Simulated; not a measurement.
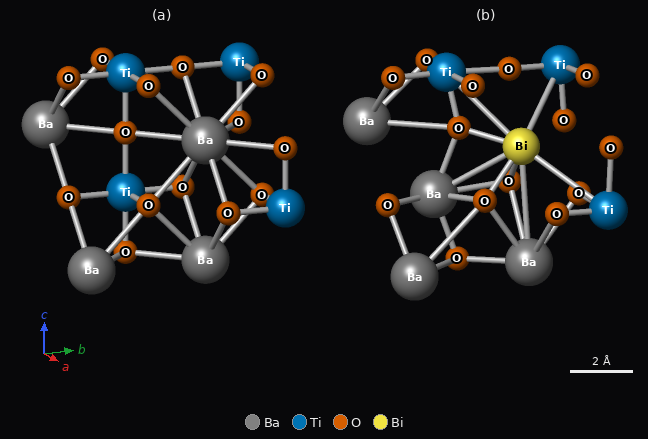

Left: perfect BaTiO₃. Right: the same region with a pair of point defects, after relaxing the atoms in a supercell of 40 sites. Style: ball-and-stick. Shown: the atoms within 5.0 Å of one point, in a slice 4.2 Å thick across the line of sight, slightly off an axis.

The calculation used DFT, PBEsol, PAW, plane waves. Set-up: plane-wave cutoff 420 eV; k-point mesh 1 × 1 × 1; mesh shifted by (0.25, 0.25, 0.25); collinear spin. Fermi-Dirac smearing of 0.01 eV. The axes drawn are those of the host's conventional cell.

### What kind of defect was made?

A barium atom is replaced by bismuth and a titanium atom is replaced by barium, the two sites 3.4 Å apart.

The charge state of the cell is 0.

### How does the lattice respond?

In the host the Ba atom has 12 O at 2.81 Å; the Bi atom ends with 4 O at 2.19 to 2.50 Å. In the host the Ti atom has 6 O at 1.99 Å; the Ba atom ends with 6 O at 2.26 to 2.57 Å. Of the host's atoms, an oxygen atom moves furthest from its site, by 1.06 Å. The Bi atom itself moves 0.42 Å from where it was put. The Ba atom itself moves 0.51 Å from where it was put. The cell's net moment is 1.00 μB.

Limits of the set-up: the periodic images lie only 7.9 Å apart, so the values are limited by the cell's size.

Timing: the PBEsol relaxation behind this (40 atoms in its input) took 23 s of wall time on one NVIDIA GB300 GPU, with 8 threads of Arm Neoverse V2. Command: `dft run in.yaml --threads 8 --pin off --max-ram 118750MiB --runs-dir r --events-out ev --progress --plain --backend cuda --devices 0,`. The machine was shared, so the time is rough. The program was a development build.
